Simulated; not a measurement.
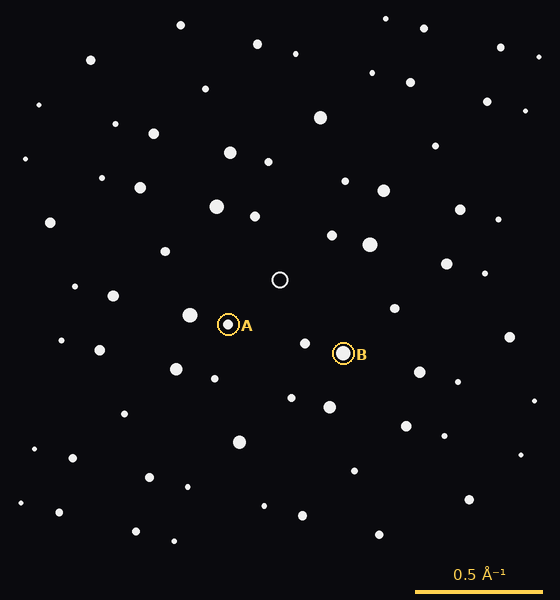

Computed electron diffraction pattern, 200 kV, single scattering only, B = 0.3 Å². Two individuals of a reflection twin are superposed (a geometric construction: whether this twin forms is not tested). Crystal: PrZn, space group Pm-3m (No. 221), a = 3.69 Å, zone axis [110]. Structure: the input geometry of an electronic-structure calculation (not necessarily at equilibrium).

In the first individual spot A is 0 0 -1 and spot B is -1 1 0.

Question: Find the twin plane.

Answer: (1-1-1). The spot positions of the combined pattern are mirror-symmetric about the row through 1 -1 -1 (d = 2.131 Å), which both individuals share, while a single individual has only symmetry 2mm without that mirror line. Friedel's law adds the mirror line at right angles, so a twin on (1-12) would give the same picture; the more widely spaced plane was used.

Question: Which other reflections coincide?

Answer: Off the common row, 1 -1 2, 0 0 3, 2 -2 1 and their kin fall on spots of the second individual; about 33 % of the first individual's visible spots are shared.

The PBE single point behind this (2 atoms in its input) took 6.5 min on 2 threads of Arm Neoverse N1. Launch command: `dft run input.yaml --threads 2 --pin off --max-ram 2662MiB --backend cpu --events-out ev --progress --plain --runs-dir out`. The host was shared, so the time is rough. The program was a development build.
